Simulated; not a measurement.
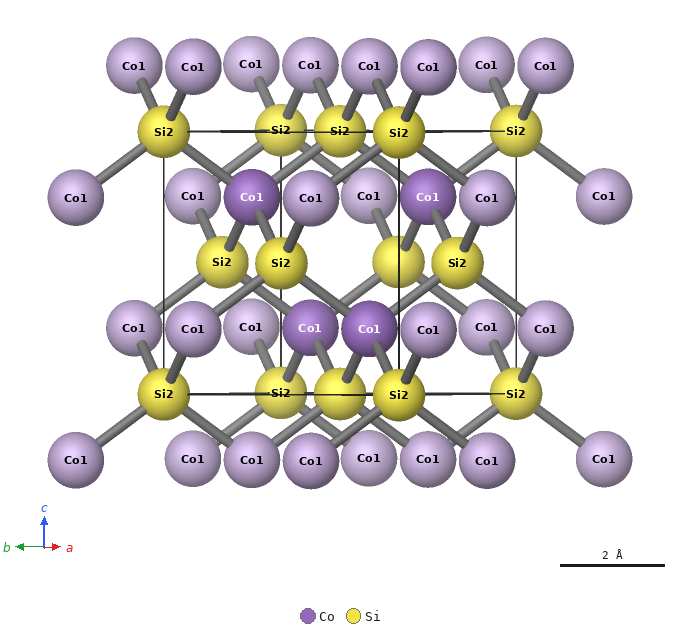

**Figure 1.** The structure as given in the input (ball-and-stick view of the cell 4 times as large as that of the calculation, set on its symmetry axes, seen at an oblique angle; neighbours outside the cell are drawn fainter; atoms are numbered from 1 in the order of the input). An atom can appear more than once, as a periodic image. Near neighbours in the periodic cell (some may lie outside the picture): Co has 4 Si at 2.20 Å; Si has 4 Co at 2.20 Å.

**Run report: CoSi, geometry relaxation**

The run: geometry relaxation of CoSi (2 atoms in the cell). Method and program: DFT PBE, scalar-relativistic, plane waves, PAW, no spin polarisation.

The structure was made by a generator, so it may or may not be a known phase. Figures and captions count atoms from 1; the log counts them from 0 in places.

Output:
```
Engine: dft, aarch64-unknown-linux-gnu
Pseudopotentials: kind: paw
Pseudopotential: Co, paw, valence charge 17, recommended cutoff 420 eV (normal), Co.paw
Pseudopotential: Si, paw, valence charge 4, recommended cutoff 420 eV (normal), Si.paw
Functional definition: PBE
  parameter kappa = 0.804
  parameter beta = 0.06672455060314922
  exchange = pbe_x(kappa = kappa, mu = beta*pi^2/3)
  correlation = pbe_c(beta = beta)
Crystal: 2 atoms, lattice volume = 32.834 Å³
Basis set: ecut = 420 eV, 645 PW (Γ), exchange–correlation on 50×50×50 points (8 copies of the dense FFT grid, shifted against one another)
Bands: 15, of which v1, the nominal top of the filled ones, is band 11 counted from 1 (10 counted from 0)
Symmetry: 24 space group operations
Space group: F-43m (ITA 216), of the structure as read, at distance tolerance 3.2e-5 Å
k-points: 195 of 5832 (time reversal used)
Non-local potential: Co, projectors of the file, l = 0: 3, l = 1: 2, l = 2: 3, l = 3: 1
Non-local potential: Si, projectors of the file, l = 0: 2, l = 1: 2, l = 2: 2
PAW form: soft (Blöchl's): semilocal exchange-correlation on the pseudo side does not see the compensation charge
PAW one-centre angular grid: Co, 590 points (default); XC on 64 Gauss nodes
PAW one-centre angular grid: Si, 110 points (default); XC on 64 Gauss nodes
Initial density: superposition of atomic densities (neutral atoms: chi_scale 0, normalization atom), corrected by the library's trained network
Initial wavefunctions: pseudopotential atomic-orbital guess
Functional: x = pbe(κ = 0.804, μ = 0.2195149727645171), c = pbe(β = 0.06672455060314922)
SCF iter   1: F=—  HF=-5761.216831 eV  |F-HF|=—  |Δ(HF+E_count)|=         —  Δρ=3.45e-3  dr2=2.90e-3  ethr=1.77e-3  ⟨swp⟩=5.1  Hψ=15530  notcnv=0
preconditioner: auto → Kerker (q_TF=auto, 2.532 Å⁻¹)  [metal: Δε(μ)=0.014 eV  Ē_g=7.589 eV  σ=0.100 eV  W_gap=0.08  n_scr=14 (ndim 8)  ℏωp=23.4 eV  f_vac=0.000  D(μ)=1.03/eV (n_scr^D=8)]
SCF iter   2: F=—  HF=-5761.217111 eV  |F-HF|=—  |Δ(HF+E_count)|=   2.81e-4  Δρ=2.06e-3  dr2=1.12e-3  ethr=1.38e-5  ⟨swp⟩=1.9  Hψ=4989  notcnv=0
SCF iter   3: F=—  HF=-5761.217056 eV  |F-HF|=—  |Δ(HF+E_count)|=   5.48e-5  Δρ=7.91e-4  dr2=1.42e-4  ethr=5.34e-6  ⟨swp⟩=2.8  Hψ=4100  notcnv=0
SCF iter   4: F=—  HF=-5761.217043 eV  |F-HF|=—  |Δ(HF+E_count)|=   1.36e-5  Δρ=1.89e-4  dr2=1.49e-5  ethr=6.77e-7  ⟨swp⟩=2.2  Hψ=3550  notcnv=0
SCF iter   5: F=—  HF=-5761.217027 eV  |F-HF|=—  |Δ(HF+E_count)|=   1.61e-5  Δρ=7.86e-5  dr2=3.36e-6  ethr=7.08e-8  ⟨swp⟩=2.0  Hψ=4085  notcnv=0
SCF iter   6: F=—  HF=-5761.217027 eV  |F-HF|=—  |Δ(HF+E_count)|=   1.11e-7  Δρ=7.69e-5  dr2=1.32e-6  ethr=1.60e-8  ⟨swp⟩=2.8  Hψ=4070  notcnv=0
SCF iter   7: F=-5761.217027 eV  HF=-5761.217027 eV  |F-HF|=5.48e-8  |Δ(HF+E_count)|=   7.51e-8  Δρ=1.84e-5  dr2=5.84e-8  ethr=4.76e-10  ⟨swp⟩=8.1  Hψ=18337  notcnv=0
SCF 1 converged in 7 iterations: F = -5761.217027 eV  dr2 = 5.84e-8
  greatest PAW one-centre occupation: 1.000 electrons in one spin orbital (limit 2), on the Co atom at site 0 (counted from 0), in its partial waves of l = 1
relax step   1: F+E_penalty+E_count = -5761.21702654 eV  Δ(F+E_penalty+E_count) = +0.000e0 eV  max|allowed force component| = 3.816e-17 eV/Å  Δτ_max = 0.0000 Å  P = +0.273 GPa  Ω = 32.834 Å³  (7 SCF iters, dr2 threshold 1.00e-7 eV, accepted)
Crystal: 2 atoms, lattice volume = 32.879 Å³
Initial density: handed on by an earlier stage of this run
Initial wavefunctions: those handed on with the density
iter 1 solved again at ethr=2.67e-8 eV; its pass at ethr=3.10e-3 eV (dr2=5.60e-6 eV) is discarded
SCF iter   1: F=—  HF=-5761.217073 eV  |F-HF|=—  |Δ(HF+E_count)|=         —  Δρ=1.07e-4  dr2=4.05e-6  ethr=2.67e-8  ⟨swp⟩=2.0  Hψ=17481  notcnv=0
preconditioner: auto → Kerker (q_TF=auto, 2.532 Å⁻¹)  [metal: Δε(μ)=0.017 eV  Ē_g=7.585 eV  σ=0.100 eV  W_gap=0.09  n_scr=14 (ndim 8)  ℏωp=23.3 eV  f_vac=0.000  D(μ)=1.02/eV (n_scr^D=8)]
SCF iter   2: F=—  HF=-5761.217065 eV  |F-HF|=—  |Δ(HF+E_count)|=   8.92e-6  Δρ=6.43e-5  dr2=1.77e-6  ethr=1.93e-8  ⟨swp⟩=1.0  Hψ=2925  notcnv=0
iter 3 did not close the SCF: its close was put off for the readings that it lacked (scf_convergence_deferred on its scf_iter line)
SCF iter   3: F=-5761.217064 eV  HF=-5761.217064 eV  |F-HF|=8.15e-8  |Δ(HF+E_count)|=   2.91e-7  Δρ=1.64e-5  dr2=1.28e-7  ethr=8.44e-9  ⟨swp⟩=1.0  Hψ=2925  notcnv=0
iter 4 did not close the SCF: its close was put off for the readings that it lacked (scf_convergence_deferred on its scf_iter line)
SCF iter   4: F=-5761.217064 eV  HF=-5761.217064 eV  |F-HF|=5.39e-9  |Δ(HF+E_count)|=   9.29e-9  Δρ=9.27e-6  dr2=1.92e-8  ethr=6.09e-10  ⟨swp⟩=2.2  Hψ=4129  notcnv=0
iter 5 did not close the SCF: its close was put off for the readings that it lacked (scf_convergence_deferred on its scf_iter line)
SCF iter   5: F=-5761.217064 eV  HF=-5761.217064 eV  |F-HF|=7.39e-10  |Δ(HF+E_count)|=   8.16e-9  Δρ=2.72e-6  dr2=3.33e-9  ethr=9.13e-11  ⟨swp⟩=1.9  Hψ=4436  notcnv=0
SCF iter   6: F=-5761.217064 eV  HF=-5761.217064 eV  |F-HF|=2.73e-12  |Δ(HF+E_count)|=   1.08e-9  Δρ=9.74e-7  dr2=3.44e-10  ethr=1.59e-11  ⟨swp⟩=5.5  Hψ=14169  notcnv=0
SCF 2 converged in 6 iterations: F = -5761.217064 eV  dr2 = 3.44e-10
relax step   2: F+E_penalty+E_count = -5761.21706423 eV  Δ(F+E_penalty+E_count) = -3.769e-5 eV  max|allowed force component| = 2.255e-17 eV/Å  Δτ_max = 0.0000 Å  P = +0.124 GPa  Ω = 32.879 Å³  energy of the carried Pulay correction = -1.791e-5 eV  (6 SCF iters, dr2 threshold 1.87e-7 eV, accepted)
Crystal: 2 atoms, lattice volume = 32.916 Å³
iter 1 solved again at ethr=1.60e-8 eV; its pass at ethr=3.10e-3 eV (dr2=3.35e-6 eV) is discarded
SCF iter   1: F=—  HF=-5761.217073 eV  |F-HF|=—  |Δ(HF+E_count)|=         —  Δρ=8.12e-5  dr2=2.49e-6  ethr=1.60e-8  ⟨swp⟩=2.0  Hψ=17474  notcnv=0
preconditioner: auto → Kerker (q_TF=auto, 2.531 Å⁻¹)  [metal: Δε(μ)=0.016 eV  Ē_g=7.578 eV  σ=0.100 eV  W_gap=0.09  n_scr=14 (ndim 8)  ℏωp=23.3 eV  f_vac=0.000  D(μ)=1.02/eV (n_scr^D=8)]
SCF iter   2: F=—  HF=-5761.217064 eV  |F-HF|=—  |Δ(HF+E_count)|=   8.75e-6  Δρ=5.37e-5  dr2=1.26e-6  ethr=1.19e-8  ⟨swp⟩=1.0  Hψ=2925  notcnv=0
iter 3 did not close the SCF: its close was put off for the readings that it lacked (scf_convergence_deferred on its scf_iter line)
SCF iter   3: F=-5761.217064 eV  HF=-5761.217064 eV  |F-HF|=2.25e-9  |Δ(HF+E_count)|=   2.30e-7  Δρ=8.33e-6  dr2=3.20e-8  ethr=6.00e-9  ⟨swp⟩=1.0  Hψ=2925  notcnv=0
iter 4 did not close the SCF: its close was put off for the readings that it lacked (scf_convergence_deferred on its scf_iter line)
SCF iter   4: F=-5761.217064 eV  HF=-5761.217064 eV  |F-HF|=1.72e-10  |Δ(HF+E_count)|=   2.00e-8  Δρ=8.42e-6  dr2=1.60e-8  ethr=1.52e-10  ⟨swp⟩=2.0  Hψ=4919  notcnv=0
iter 5 did not close the SCF: its close was put off for the readings that it lacked (scf_convergence_deferred on its scf_iter line)
SCF iter   5: F=-5761.217064 eV  HF=-5761.217064 eV  |F-HF|=3.84e-10  |Δ(HF+E_count)|=   3.47e-9  Δρ=2.33e-6  dr2=2.51e-9  ethr=7.62e-11  ⟨swp⟩=1.0  Hψ=2925  notcnv=0
SCF iter   6: F=-5761.217064 eV  HF=-5761.217064 eV  |F-HF|=8.64e-11  |Δ(HF+E_count)|=  8.69e-10  Δρ=9.02e-7  dr2=4.02e-10  ethr=1.20e-11  ⟨swp⟩=5.3  Hψ=14284  notcnv=0
SCF 3 converged in 6 iterations: F = -5761.217064 eV  dr2 = 4.02e-10
relax step   3: F+E_penalty+E_count = -5761.21706374 eV  Δ(F+E_penalty+E_count) = +4.919e-7 eV  max|allowed force component| = 2.400e-17 eV/Å  Δτ_max = 0.0000 Å  P = +0.000 GPa  Ω = 32.916 Å³  energy of the carried Pulay correction = -3.272e-5 eV  (6 SCF iters, dr2 threshold 3.82e-8 eV, accepted)
Initial wavefunctions: pseudopotential atomic-orbital guess (no wavefunctions were taken with the density)
iter 1 solved again at ethr=6.35e-7 eV; its pass at ethr=3.10e-3 eV (dr2=1.33e-4 eV) is discarded
SCF iter   1: F=—  HF=-5761.217104 eV  |F-HF|=—  |Δ(HF+E_count)|=         —  Δρ=1.00e-5  dr2=5.22e-9  ethr=6.35e-7  ⟨swp⟩=3.0  Hψ=22911  notcnv=0
eigensolver tolerance schedule: the retry pair's looser diagonalisation over-reported the residual by 25562.52 of it (diagonalisation noise at an unbounded share of the residual, at the tolerance the schedule requests for it); recorded, not acted on — ethr = c·dr2/N_el stays at c = 1.0e-1
preconditioner: auto → Kerker (q_TF=auto, 2.531 Å⁻¹)  [metal: Δε(μ)=0.016 eV  Ē_g=7.579 eV  σ=0.100 eV  W_gap=0.09  n_scr=14 (ndim 8)  ℏωp=23.3 eV  f_vac=0.000  D(μ)=1.02/eV (n_scr^D=8)]
SCF iter   2: F=—  HF=-5761.217099 eV  |F-HF|=—  |Δ(HF+E_count)|=   5.36e-6  Δρ=7.01e-6  dr2=5.01e-9  ethr=2.49e-11  ⟨swp⟩=3.1  Hψ=5974  notcnv=0
SCF iter   3: F=—  HF=-5761.217099 eV  |F-HF|=—  |Δ(HF+E_count)|=   1.06e-9  Δρ=1.69e-6  dr2=4.31e-10  ethr=2.38e-11  ⟨swp⟩=1.8  Hψ=3234  notcnv=0
SCF iter   4: F=—  HF=-5761.217099 eV  |F-HF|=—  |Δ(HF+E_count)|=  2.91e-11  Δρ=3.53e-7  dr2=3.56e-11  ethr=2.05e-12  ⟨swp⟩=2.5  Hψ=4199  notcnv=0
iter 5 did not close the SCF: its close was put off for the readings that it lacked (scf_convergence_deferred on its scf_iter line)
SCF iter   5: F=-5761.217099 eV  HF=-5761.217099 eV  |F-HF|=3.64e-12  |Δ(HF+E_count)|=  2.55e-11  Δρ=1.24e-7  dr2=4.79e-12  ethr=1.00e-12  ⟨swp⟩=1.0  Hψ=2925  notcnv=0
SCF iter   6: F=-5761.217099 eV  HF=-5761.217099 eV  |F-HF|=5.46e-12  |Δ(HF+E_count)|=  9.09e-13  Δρ=3.32e-8  dr2=3.89e-13  ethr=1.00e-12  ⟨swp⟩=4.0  Hψ=11526  notcnv=0
SCF 4 converged in 6 iterations: F = -5761.217099 eV  dr2 = 3.89e-13
relax step   4: F+E_penalty+E_count = -5761.21709891 eV  Δ(F+E_penalty+E_count) = -3.518e-5 eV  max|allowed force component| = 1.359e-17 eV/Å  Δτ_max = 0.0000 Å  P = +0.002 GPa  Ω = 32.916 Å³  stress off target by 1.79e-3 GPa  SCF on the basis re-selected at this cell (its energy is not comparable with the rows above)  (6 SCF iters)
```

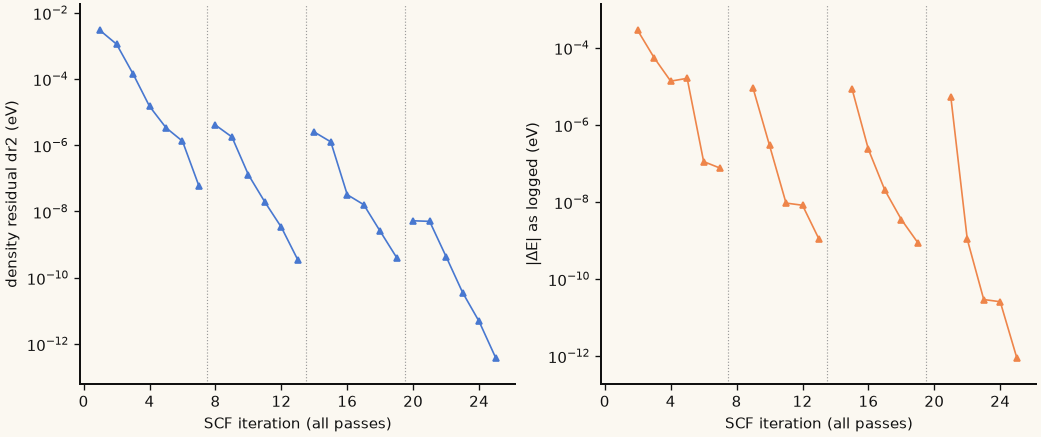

**Figure 2.** Convergence of the self-consistent field: density residual dr2 and size of the energy change against the SCF iteration. The dotted lines part the SCF passes of the relaxation: geometry steps, rejected trials and re-solves on a re-selected basis. The passes take 7, 6, 6 and 6 iterations.

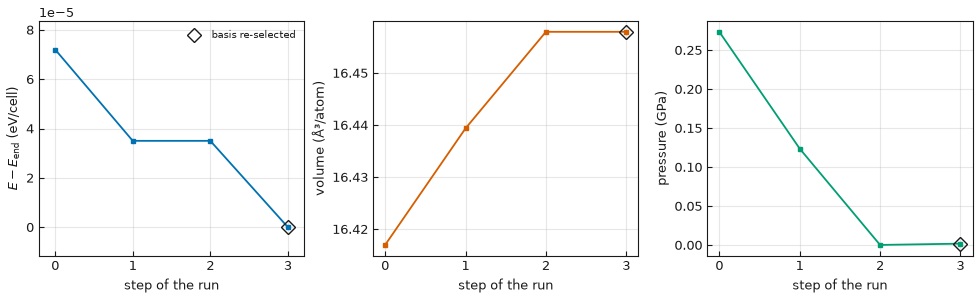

**Figure 3.** Progress of the relaxation, step by step (the first geometry is step 0 here and step 1 in the log). No atom moves by more than 0.005 Å relative to the cell. The energy falls by next to nothing (0.0 meV per cell of the calculation) in 2 geometry steps. All forces vanish by symmetry, so only the cell relaxes. The pressure goes from 0.27 to 0.00 GPa. A last SCF at the same geometry on a re-selected plane-wave basis shifts the energy by next to nothing (0.0 meV per cell of the calculation).

```
basis re-selected at this cell: Δ(F+E_penalty+E_count) = -3.518e-5 eV, ΔP = +0.002 GPa vs the last step (what re-selecting the basis moved, of the pressure what is left beyond the Pulay correction that the steps carried, after the strain that the cell walked since its last selection, with what the two solves' SCF thresholds leave and, on support functions, any second-order correction that the steps lacked; it is no measure of the basis error at this ecutwfc). This SCF's stress stands 1.79e-3 GPa from its target on what of the cell is left free (relax.cell.stress_tol is 5.00e-2 GPa) and its largest allowed force component is 1.36e-17 eV/Å (relax.f_tol is 1.00e-2 eV/Å): within both
SCF converged after 6 iterations
Free energy (F): -5761.217099 eV
Harris-Foulkes:  -5761.217099 eV  (|F-HF|=5.46e-12)
Internal energy: -5761.211982 eV  (E = F + TS)
E sigma→0 (E₀):  -5761.214540 eV
Entropy (-TS):   -0.005117 eV (-2.559 meV/atom)
Fermi energy:    9.047729 eV
--- Per-component energies (eV) ---
  E_band       = -378.395061
  E_kinetic    = 499.644127
  E_local      = -4119.716486  (includes V_loc(G=0)·N_el)
  E_nonlocal   = 483.927848
  E_hartree    = 1754.945611
  E_xc         = -214.121779
  E_vxc        = -251.711180  (∫ρ·V_xc dr)
  E_paw        = -2032.475645  (= ΣΔE_a)
  E_vpaw       = -500.430718  (= ΣTr[D̂ρ^β])
  E_aug_tail   = 0.000089  (compensation charges beyond the density's cutoff)
  E_ewald      = -2133.415746
  E_smearing   = -0.005117  (= −TS)
  E_closure    = -0.000000  (closes the sum)
  Σ components = -5761.217099   (vs F -5761.217099, Δ=0.00e0)
--- Forces (eV/Å), atoms counted from 1 ---
  atom   1  Co    -0.00000000     0.00000000    -0.00000000
  atom   2  Si     0.00000000     0.00000000    -0.00000000
  max |Σ_I F_I| component: 5.55e-17 eV/Å
--- Stress (GPa, compression-positive) ---
        0.001790       0.000000       0.000000
        0.000000       0.001790       0.000000
        0.000000      -0.000000       0.001790
  P = ⅓ Tr σ = 0.0018 GPa (0.018 kbar)
--- Band table (eV; the first three rows and the last of 195) ---
  k-point 0: bands = ["-85.2233", "-48.5525", "-48.5525", "-48.5525", "-0.8589", "6.7454", "6.7454", "6.7454", "8.0396", "8.0396", "15.4981", "15.4981", "15.4981", "16.7624", "16.7624"]
  k-point 1: bands = ["-85.2232", "-48.5527", "-48.5526", "-48.5526", "-0.8108", "6.7187", "6.7568", "6.7568", "8.0349", "8.0349", "14.8207", "15.3148", "15.3148", "16.9690", "16.9690"]
  k-point 2: bands = ["-85.2232", "-48.5530", "-48.5526", "-48.5526", "-0.6678", "6.6389", "6.7885", "6.7885", "8.0235", "8.0235", "13.6700", "14.9465", "14.9465", "17.2499", "17.3860"]
  k-point 194: bands = ["-85.2231", "-48.5557", "-48.5551", "-48.5541", "2.6812", "5.7728", "6.5388", "7.4368", "8.0328", "8.0863", "8.5435", "9.2818", "10.3067", "17.7754", "18.4869"]
--- Relaxed structure (3 steps of the walk, 3 accepted, 1 SCFs on fresh bases) ---
  F+E_penalty+E_count = -5761.21709891 eV   max|allowed force component| = 1.359e-17 eV/Å   (the final SCF, on the basis selected at the relaxed cell)
  cell:  # Å, volume = 32.9158 Å³
    - [-8.101641532303988e-33, 2.5436546121560357, 2.5436546121560357]
    - [2.5436546121560357, -5.859677837829929e-33, 2.5436546121560357]
    - [2.5436546121560357, 2.5436546121560357, -1.3044152404212712e-32]
  atoms:
    - { symbol: Co, position: [0.7500000000000001, 0.7500000000000001, 0.7500000000000001] }
    - { symbol: Si, position: [-6.377977643400103e-34, -6.377977643400103e-34, 1.7492077299226026e-33] }
```

Trajectory as extended XYZ (Å, eV, eV/Å), 4 frames, from step=1 to step=4:
```
2
Lattice="0.0000 2.5415 2.5415 2.5415 0.0000 2.5415 2.5415 2.5415 0.0000" Properties=species:S:1:pos:R:3:forces:R:3 step=1 energy=-5761.21703 pressure_GPa=0.27
Co    3.8123    3.8123    3.8123    0.0000   0.0000   0.0000
Si    0.0000    0.0000    0.0000    0.0000   0.0000   0.0000
2
Lattice="0.0000 2.5427 2.5427 2.5427 0.0000 2.5427 2.5427 2.5427 0.0000" Properties=species:S:1:pos:R:3:forces:R:3 step=2 energy=-5761.21706 pressure_GPa=0.12
Co    3.8140    3.8140    3.8140    0.0000   0.0000   0.0000
Si    0.0000    0.0000    0.0000    0.0000   0.0000   0.0000
2
Lattice="0.0000 2.5437 2.5437 2.5437 0.0000 2.5437 2.5437 2.5437 0.0000" Properties=species:S:1:pos:R:3:forces:R:3 step=3 energy=-5761.21706 pressure_GPa=0.00
Co    3.8155    3.8155    3.8155    0.0000   0.0000   0.0000
Si    0.0000    0.0000    0.0000    0.0000   0.0000   0.0000
2
Lattice="0.0000 2.5437 2.5437 2.5437 0.0000 2.5437 2.5437 2.5437 0.0000" Properties=species:S:1:pos:R:3:forces:R:3 step=4 energy=-5761.21710 pressure_GPa=0.00
Co    3.8155    3.8155    3.8155    0.0000   0.0000   0.0000
Si    0.0000    0.0000    0.0000    0.0000   0.0000   0.0000
```

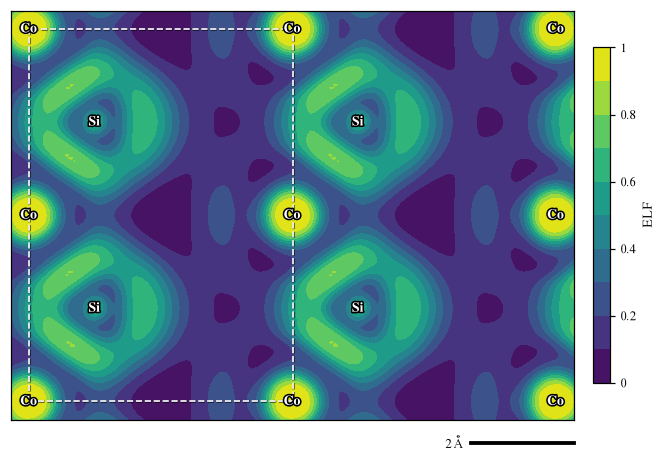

**Figure 4.** Electron localisation function on the (110) plane of the conventional cell. The section cuts through Co and Si sites. Co–Si (2.20 Å): the ELF peaks at about 0.80 between the atoms, which marks a shared electron pair. The strong features right at Co lie inside the PAW spheres (semicore, d or f shells) and say nothing about bonding. In a PAW calculation such maps are meaningful between the atoms, not at the nuclei.

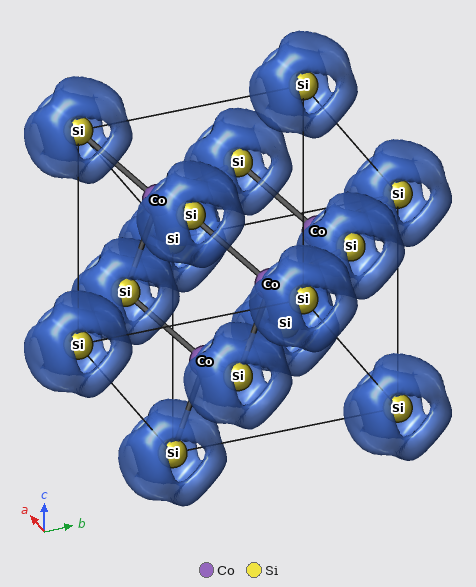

**Figure 5.** Isosurface of the electron localisation function at 0.65 (blue), seen at an oblique angle. Only the valence region is drawn (cores and ρ < 0.01 e/Å³ removed). Sticks mark near contacts. The outline is the cell set on symmetry axes. Values along some short contacts: Co–Si (2.20 Å): the ELF peaks at about 0.80 between the atoms (a shared electron pair).

The run was set up as follows.

Input:
```yaml
crystal:
  lattice:
    - [0.0, 2.54154393, 2.54154393]
    - [2.54154393, 0.0, 2.54154393]
    - [2.54154393, 2.54154393, 0.0]
  atoms:
    - { symbol: Co, position: [0.75, 0.75, 0.75] }
    - { symbol: Si, position: [0.0, 0.0, 0.0] }
basis:
  ecutwfc: 420
kpoints:
  mp_grid: { grid: [18, 18, 18] }
hamiltonian:
  xc: pbe
scf:
  occupations: { method: gaussian, width: 0.1 }
output:
  forces: true
  stress: true
  eigenvalues: true
  write_density: true
  write_potential: true
  elf: true
  volumetric_format: npy
relax:
  adjacent_minimum: "off"
  f_tol: 0.01
  max_steps: 80
  cell: { stress_tol: 0.05 }
```

Launched with:
```bash
dft run input.yaml --threads 1 --pin off --max-ram 2560MiB --backend cpu --events-out ev --progress --plain --runs-dir out
```

Results in brief:

| quantity | value |
| --- | --- |
| outcome | converged |
| space group (tolerance 0.01 Å) | F-43m (216) |
| electrons treated | 21 |
| free energy | −5761.2171 eV |
| Fermi energy | 9.048 eV |
| gap on the k-point mesh | none (metallic) |
| pressure | 0.00 GPa |
| final volume | 32.92 Å³ |
| largest force (length of the vector) at the end | under 0.001 eV/Å |
| final cell | a = 3.597 Å, b = 3.597 Å, c = 3.597 Å, α = 60.00°, β = 60.00°, γ = 60.00° |
| hardware | 1 thread of Arm Neoverse V1, 24 GiB of memory available, shared host |
| wall time | 39 s |
| peak memory | 0.41 GiB |

The run has no spin polarisation, so a magnetic state may lie lower.
